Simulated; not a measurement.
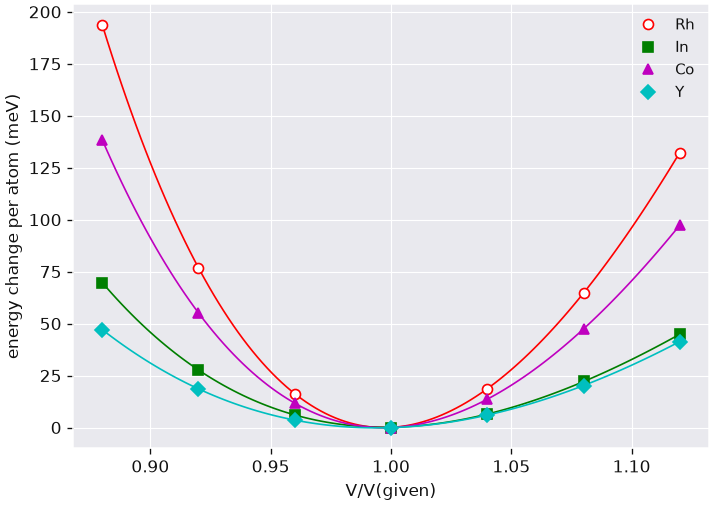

The figure shows the energy change per atom against V/V(given), with one curve for each element, for Co, In, Rh and Y (all in space group Pm-3m (No. 221)).

How it was computed, with an electronic-structure code: plane-wave DFT, scalar-relativistic PAW made under PBE with cores redone for the functional, no dispersion; the given relaxed cell is scaled uniformly, energy at zero smearing counts from the unscaled cell, pressure at the given Fermi-Dirac smearing is positive in compression. Level: LDA, no spin polarisation.

wave cutoff 420 eV; smearing width 0.1 eV.

Settings that differ: Rh: k mesh 14×14×14; In: k mesh 12×12×12; Co: k mesh 16×16×16; Y: k mesh 11×11×11; V(given) differs: Rh 15.27 Å³/atom, In 26.24 Å³/atom, Co 11.01 Å³/atom, Y 30.98 Å³/atom.

Limits of the calculation: held non-magnetic: a magnetic state may lie lower (Co).

Time and hardware: 28 timed runs behind this needed 0.37 to 1.6 s of wall time each (median 0.9 s), on 2 threads of various AMD EPYC, Arm Neoverse and Intel Xeon processors (where recorded). Some hosts were shared with other jobs. The program was a development build.
